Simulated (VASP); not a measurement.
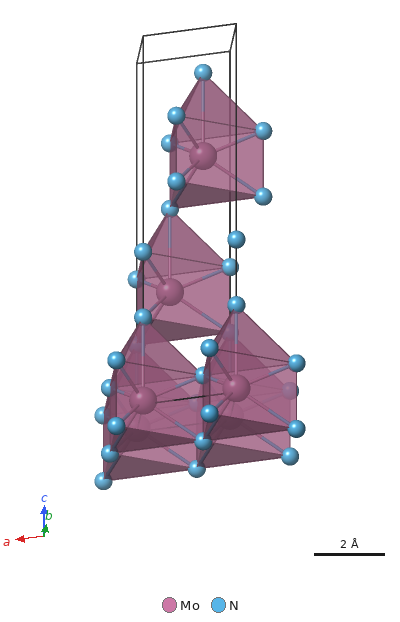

The input geometry (polyhedral view of the cell 3 times as large as that of the calculation, set on its symmetry axes, seen at an oblique angle; polyhedra are completed across the faces of the cell). An atom can appear more than once, as a periodic image.

# Geometry relaxation, with input and output: MoN₂ (part 1 of 3)

MoN₂ (R3m, 3 atoms in the cell), computed with Kohn-Sham DFT of a periodic cell, PBE with D3(BJ), VASP PAW PBE potentials, recommended, no spin polarisation (VASP 6.6.1).

**OSZICAR**
```
N       E                     dE             d eps       ncg     rms          rms(c)
DAV:   1     0.179736858121E+03    0.17974E+03   -0.14162E+04   192   0.153E+03
DAV:   2    -0.269264732362E+02   -0.20666E+03   -0.20389E+03   256   0.416E+02
DAV:   3    -0.319795296424E+02   -0.50531E+01   -0.50497E+01   216   0.707E+01
DAV:   4    -0.320132534698E+02   -0.33724E-01   -0.33717E-01   256   0.573E+00
DAV:   5    -0.320134558590E+02   -0.20239E-03   -0.20237E-03   224   0.391E-01    0.500E+01
RMM:   6    -0.294406314891E+02    0.25728E+01   -0.42366E+01   197   0.415E+01    0.142E+01
RMM:   7    -0.262825361431E+02    0.31581E+01   -0.66959E+00   192   0.243E+01    0.115E+01
RMM:   8    -0.262256012961E+02    0.56935E-01   -0.71637E-01   193   0.544E+00    0.509E+00
RMM:   9    -0.262003793008E+02    0.25222E-01   -0.14521E-01   203   0.253E+00    0.104E+00
RMM:  10    -0.261964098633E+02    0.39694E-02   -0.33541E-02   200   0.114E+00    0.287E-01
RMM:  11    -0.261964721256E+02   -0.62262E-04   -0.36863E-03   194   0.550E-01    0.123E-01
RMM:  12    -0.261965868363E+02   -0.11471E-03   -0.14183E-03   202   0.231E-01    0.730E-02
RMM:  13    -0.261965595589E+02    0.27277E-04   -0.16218E-04   197   0.108E-01    0.349E-02
RMM:  14    -0.261965612244E+02   -0.16655E-05   -0.34199E-05   197   0.445E-02    0.135E-02
RMM:  15    -0.261965616640E+02   -0.43962E-06   -0.65190E-06   203   0.179E-02    0.288E-03
RMM:  16    -0.261965617722E+02   -0.10824E-06   -0.10795E-06   167   0.757E-03    0.175E-03
RMM:  17    -0.261965618372E+02   -0.64975E-07   -0.22842E-07   128   0.293E-03
   1 F= -.27213297E+02 E0= -.27212512E+02  d E =-.272133E+02
       N       E                     dE             d eps       ncg     rms          rms(c)
DAV:   1    -0.263549865455E+02   -0.15842E+00   -0.45889E+01   192   0.602E+01    0.461E+00
RMM:   2    -0.262942110732E+02    0.60775E-01   -0.71569E-01   196   0.833E+00    0.342E+00
RMM:   3    -0.262770804923E+02    0.17131E-01   -0.11905E-01   193   0.332E+00    0.148E+00
RMM:   4    -0.262701423435E+02    0.69381E-02   -0.36756E-02   194   0.173E+00    0.518E-01
RMM:   5    -0.262702214257E+02   -0.79082E-04   -0.61724E-03   201   0.726E-01    0.156E-01
RMM:   6    -0.262702418509E+02   -0.20425E-04   -0.89617E-04   207   0.280E-01    0.579E-02
RMM:   7    -0.262702511190E+02   -0.92681E-05   -0.13485E-04   210   0.111E-01    0.293E-02
RMM:   8    -0.262702496104E+02    0.15085E-05   -0.22404E-05   202   0.491E-02    0.599E-03
RMM:   9    -0.262702500631E+02   -0.45264E-06   -0.43113E-06   207   0.218E-02    0.181E-03
RMM:  10    -0.262702501616E+02   -0.98537E-07   -0.82657E-07   156   0.908E-03
   2 F= -.27287364E+02 E0= -.27286578E+02  d E =-.740664E-01
       N       E                     dE             d eps       ncg     rms          rms(c)
DAV:   1    -0.262840846671E+02   -0.13835E-01   -0.29686E+00   192   0.153E+01    0.114E+00
RMM:   2    -0.262806155947E+02    0.34691E-02   -0.40894E-02   196   0.196E+00    0.795E-01
RMM:   3    -0.262793628246E+02    0.12528E-02   -0.65277E-03   194   0.779E-01    0.322E-01
RMM:   4    -0.262789089405E+02    0.45388E-03   -0.21019E-03   192   0.411E-01    0.925E-02
RMM:   5    -0.262789212702E+02   -0.12330E-04   -0.36277E-04   205   0.168E-01    0.307E-02
RMM:   6    -0.262789214612E+02   -0.19106E-06   -0.41677E-05   207   0.607E-02    0.105E-02
RMM:   7    -0.262789215691E+02   -0.10784E-06   -0.65658E-06   208   0.238E-02    0.483E-03
RMM:   8    -0.262789215470E+02    0.22100E-07   -0.11280E-06   178   0.106E-02    0.918E-04
RMM:   9    -0.262789215555E+02   -0.84838E-08   -0.17221E-07   130   0.424E-03
   3 F= -.27295988E+02 E0= -.27295202E+02  d E =-.826904E-01
       N       E                     dE             d eps       ncg     rms          rms(c)
DAV:   1    -0.263435047061E+02   -0.64583E-01   -0.61678E+00   192   0.265E+01    0.135E+00
RMM:   2    -0.263058290722E+02    0.37676E-01   -0.18632E-01   194   0.416E+00    0.101E+00
RMM:   3    -0.262941333474E+02    0.11696E-01   -0.26707E-02   193   0.170E+00    0.400E-01
RMM:   4    -0.262899282784E+02    0.42051E-02   -0.13358E-02   192   0.102E+00    0.120E-01
RMM:   5    -0.262899926610E+02   -0.64383E-04   -0.20161E-03   199   0.399E-01    0.424E-02
RMM:   6    -0.262900167900E+02   -0.24129E-04   -0.34880E-04   205   0.160E-01    0.254E-02
RMM:   7    -0.262900201459E+02   -0.33559E-05   -0.41852E-05   207   0.631E-02    0.130E-02
RMM:   8    -0.262900205783E+02   -0.43248E-06   -0.10347E-05   195   0.313E-02    0.305E-03
RMM:   9    -0.262900207361E+02   -0.15779E-06   -0.23789E-06   195   0.153E-02    0.144E-03
RMM:  10    -0.262900207665E+02   -0.30358E-07   -0.46955E-07   142   0.652E-03
   4 F= -.27307044E+02 E0= -.27306259E+02  d E =-.110562E-01
       N       E                     dE             d eps       ncg     rms          rms(c)
DAV:   1    -0.262925622161E+02   -0.25415E-02   -0.21317E-01   192   0.493E+00    0.251E-01
RMM:   2    -0.262912281925E+02    0.13340E-02   -0.63504E-03   194   0.773E-01    0.192E-01
RMM:   3    -0.262907965261E+02    0.43167E-03   -0.90998E-04   192   0.316E-01    0.762E-02
RMM:   4    -0.262906410838E+02    0.15544E-03   -0.48129E-04   193   0.191E-01    0.244E-02
RMM:   5    -0.262906423592E+02   -0.12754E-05   -0.62556E-05   200   0.735E-02    0.865E-03
RMM:   6    -0.262906429706E+02   -0.61140E-06   -0.10672E-05   202   0.302E-02    0.456E-03
RMM:   7    -0.262906431107E+02   -0.14008E-06   -0.18300E-06   195   0.123E-02    0.252E-03
RMM:   8    -0.262906431471E+02   -0.36389E-07   -0.31762E-07   135   0.562E-03
   5 F= -.27307678E+02 E0= -.27306893E+02  d E =-.116904E-01
       N       E                     dE             d eps       ncg     rms          rms(c)
DAV:   1    -0.262915793146E+02   -0.93620E-03   -0.72555E-02   192   0.298E+00    0.180E-01
RMM:   2    -0.262909643223E+02    0.61499E-03   -0.23916E-03   196   0.483E-01    0.131E-01
RMM:   3    -0.262908055530E+02    0.15877E-03   -0.43926E-04   196   0.203E-01    0.494E-02
RMM:   4    -0.262907458403E+02    0.59713E-04   -0.17829E-04   192   0.120E-01    0.134E-02
RMM:   5    -0.262907471493E+02   -0.13090E-05   -0.32544E-05   206   0.498E-02    0.713E-03
RMM:   6    -0.262907472376E+02   -0.88330E-07   -0.42323E-06   206   0.193E-02    0.303E-03
RMM:   7    -0.262907473669E+02   -0.12932E-06   -0.88339E-07   165   0.869E-03    0.151E-03
RMM:   8    -0.262907473519E+02    0.15069E-07   -0.14137E-07   127   0.377E-03
   6 F= -.27307744E+02 E0= -.27306959E+02  d E =-.660577E-04
       N       E                     dE             d eps       ncg     rms          rms(c)
DAV:   1    -0.262909194143E+02   -0.17205E-03   -0.11959E-02   192   0.121E+00    0.729E-02
RMM:   2    -0.262908192337E+02    0.10018E-03   -0.39419E-04   196   0.196E-01    0.536E-02
RMM:   3    -0.262907918113E+02    0.27422E-04   -0.71759E-05   196   0.822E-02    0.201E-02
RMM:   4    -0.262907822078E+02    0.96035E-05   -0.29975E-05   193   0.485E-02    0.542E-03
RMM:   5    -0.262907822646E+02   -0.56799E-07   -0.46471E-06   206   0.198E-02    0.291E-03
RMM:   6    -0.262907823146E+02   -0.50056E-07   -0.64357E-07   164   0.780E-03
   7 F= -.27307795E+02 E0= -.27307009E+02  d E =-.116513E-03
       N       E                     dE             d eps       ncg     rms          rms(c)
DAV:   1    -0.262907833627E+02   -0.10981E-05   -0.23507E-05   288   0.534E-02    0.353E-03
RMM:   2    -0.262907831245E+02    0.23821E-06   -0.79073E-07   175   0.811E-03    0.235E-03
RMM:   3    -0.262907830981E+02    0.26336E-07   -0.12067E-07   110   0.339E-03
   8 F= -.27307795E+02 E0= -.27307009E+02  d E =-.116637E-03
       N       E                     dE             d eps       ncg     rms          rms(c)
DAV:   1    -0.262907853475E+02   -0.22230E-05   -0.11035E-04   200   0.116E-01    0.721E-03
RMM:   2    -0.262907842845E+02    0.10630E-05   -0.36290E-06   197   0.189E-02    0.525E-03
RMM:   3    -0.262907840974E+02    0.18705E-06   -0.68406E-07   180   0.803E-03    0.198E-03
RMM:   4    -0.262907839849E+02    0.11256E-06   -0.29561E-07   137   0.475E-03    0.570E-04
RMM:   5    -0.262907839938E+02   -0.89917E-08   -0.40133E-08   108   0.192E-03
   9 F= -.27307794E+02 E0= -.27307009E+02  d E =-.116056E-03
       N       E                     dE             d eps       ncg     rms          rms(c)
DAV:   1    -0.262907840563E+02   -0.71411E-07   -0.53582E-05   192   0.807E-02    0.490E-03
RMM:   2    -0.262907836685E+02    0.38772E-06   -0.17533E-06   197   0.131E-02    0.362E-03
RMM:   3    -0.262907835004E+02    0.16814E-06   -0.30930E-07   136   0.548E-03    0.134E-03
RMM:   4    -0.262907834731E+02    0.27253E-07   -0.13390E-07   110   0.319E-03
  10 F= -.27307795E+02 E0= -.27307009E+02  d E =-.116542E-03
       N       E                     dE             d eps       ncg     rms          rms(c)
DAV:   1    -0.262907827698E+02    0.73055E-06   -0.85630E-04   192   0.259E-01    0.181E-02
RMM:   2    -0.262907833587E+02   -0.58890E-06   -0.91741E-06   194   0.311E-02    0.102E-02
RMM:   3    -0.262907833484E+02    0.10381E-07   -0.11685E-06   179   0.100E-02    0.208E-03
RMM:   4    -0.262907833580E+02   -0.96261E-08   -0.18376E-07   129   0.351E-03
  11 F= -.27307796E+02 E0= -.27307011E+02  d E =-.143503E-05
       N       E                     dE             d eps       ncg     rms          rms(c)
DAV:   1    -0.262907840145E+02   -0.66616E-06   -0.67489E-05   192   0.730E-02    0.528E-03
RMM:   2    -0.262907840882E+02   -0.73668E-07   -0.69853E-07   166   0.862E-03
  12 F= -.27307796E+02 E0= -.27307011E+02  d E =-.172971E-05
       N       E                     dE             d eps       ncg     rms          rms(c)
DAV:   1    -0.262907840762E+02   -0.61716E-07   -0.61518E-07   224   0.661E-03    0.340E-04
RMM:   2    -0.262907840684E+02    0.78421E-08   -0.57516E-09    64   0.737E-04
  13 F= -.27307796E+02 E0= -.27307011E+02  d E =-.174519E-05
       N       E                     dE             d eps       ncg     rms          rms(c)
DAV:   1    -0.262907831432E+02    0.93309E-06   -0.12063E-04   192   0.121E-01    0.171E-03
RMM:   2    -0.262907832964E+02   -0.15320E-06   -0.23232E-06   192   0.178E-02    0.975E-04
RMM:   3    -0.262907833197E+02   -0.23305E-07   -0.18827E-07   129   0.484E-03
  14 F= -.27307796E+02 E0= -.27307011E+02  d E =-.138166E-06
```

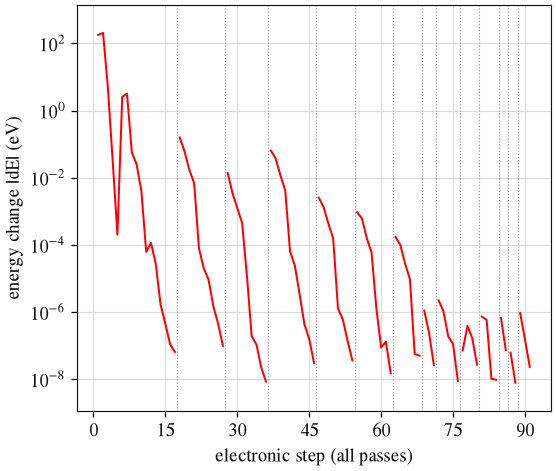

Convergence of the self-consistent field: energy change |dE| against the electronic step. Each stretch between dotted lines is the SCF of one geometry step of a relaxation. The 14 ionic steps take 2 to 17 electronic steps each. The density is held fixed in the first few steps, and dE rises again when its update begins.

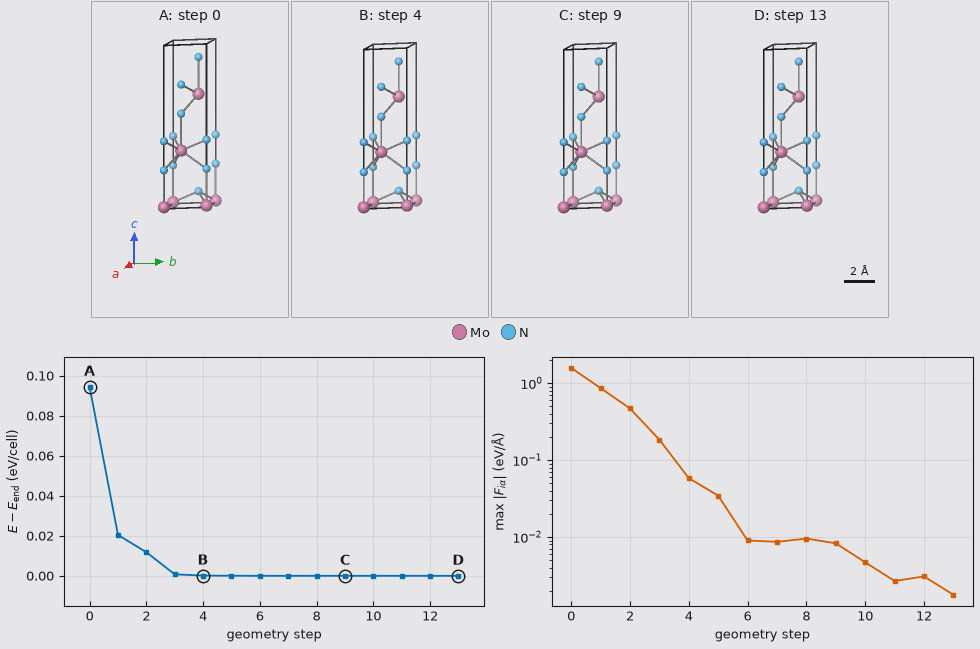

Frames of the relaxation (ball-and-stick view of the cell 3 times as large as that of the calculation, set on its symmetry axes, seen slightly off an axis) above the curves, on which the letters mark them (steps are counted from 0).

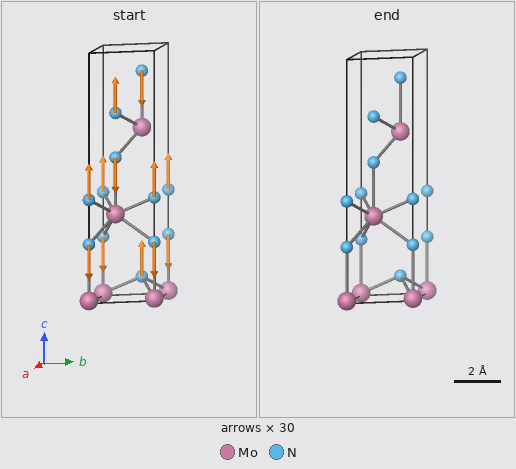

Before (left) and after (right) the relaxation, at one scale (ball-and-stick view of the cell 3 times as large as that of the calculation, set on its symmetry axes, seen slightly off an axis). The orange arrows give the displacements (without the part carried along by the change of the cell), magnified 30 times. The largest moves relative to the cell, 0.053 Å, are those of N2 and N3. Mo stays in place. The drawn cell changes at constant volume: a = b 2.994 → 3.033 Å (+1.3 %), c 10.978 → 10.698 Å (−2.6 %). Distances before and after: Mo1–N2 2.477 → 2.361 Å, Mo1–N3 1.894 → 1.928 Å. The space group stays R3m (No. 160). Over 13 geometry steps the energy falls by 94.5 meV per cell of the calculation. The largest force component goes from 1.6 to 0.0018 eV/Å. (Atoms are counted from 1 in the order of the input.)

**Parts of OUTCAR**
```
EDIFF = 1E-7
   EDIFFG = -0.002
   ENCUT = 520
   GGA = PE
   IBRION = 2
   ISIF = 4
   ISMEAR = 0
   IVDW = 12
   LASPH = T
   LREAL = F
   NELM = 80
   NSW = 80
   PREC = Accurate
 IVDW          = 12
 VDW_S6        =  1.00000000  s6, scaling of the dipole-dipole dispersion
 VDW_S8        =  0.78750002  s8, scaling of the dipole-quadrupole dispersion
 VDW_A1        =  0.42890000  a1, scaling of the critical radii
 VDW_A2        =  4.44070005  a2, offset of the critical radii
 VDW_RADIUS    = 50.20216178  two-body interaction cutoff (in Angstroms)
 VDW_CNRADIUS  = 21.16708996  CN, coordination number cutoff (in Angstroms)

 ion  position               nearest neighbor table
   1  0.010  0.010  0.010-   3 1.89   3 1.89   3 1.89   2 2.09   2 2.09   2 2.09   2 2.48
   2  0.236  0.236  0.236-   1 2.09   1 2.09   1 2.09   1 2.48
   3  0.414  0.414  0.414-   1 1.89   1 1.89   1 1.89

  LATTYP: Found a trigonal (rhomboedric) cell.
 ALAT       =     4.0472292480
 COS(alpha) =     0.7263025449

  Lattice vectors:

 A1 = (   1.4971943759,   0.8644055725,   3.6594093229)
 A2 = (  -1.4971943759,   0.8644055725,   3.6594093229)
 A3 = (   0.0000000000,  -1.7288111526,   3.6594093224)

Analysis of symmetry for initial positions (statically):
=====================================================================
 Subroutine PRICEL returns:
 Original cell was already a primitive cell.

 Routine SETGRP: Setting up the symmetry group for a
 trigonal (rhombohedral) supercell.

 Subroutine GETGRP returns: Found  6 space group operations
 (whereof  6 operations were pure point group operations)
 out of a pool of 12 trial point group operations.

The static configuration has the point symmetry C_3v.

Analysis of symmetry for dynamics (positions and initial velocities):
=====================================================================
 Subroutine PRICEL returns:
 Original cell was already a primitive cell.

 Routine SETGRP: Setting up the symmetry group for a
 trigonal (rhombohedral) supercell.

 Subroutine GETGRP returns: Found  6 space group operations
 (whereof  6 operations were pure point group operations)
 out of a pool of 12 trial point group operations.

The dynamic configuration has the point symmetry C_3v.

 Subroutine INISYM returns: Found  6 space group operations
 (whereof  6 operations are pure point group operations),
 and found     1 'primitive' translations

----------------------------------------------------------------------------------------
```

Cost: the PBE+D3(BJ) cell relaxation behind this (3 atoms in its input) took 32 s (wall time) on one MPI rank of AMD EPYC 9R45 (Zen 5). Launch command: `mpirun -np 1 vasp_std > vasp.out`. The host was shared with other jobs, which can slow a run.
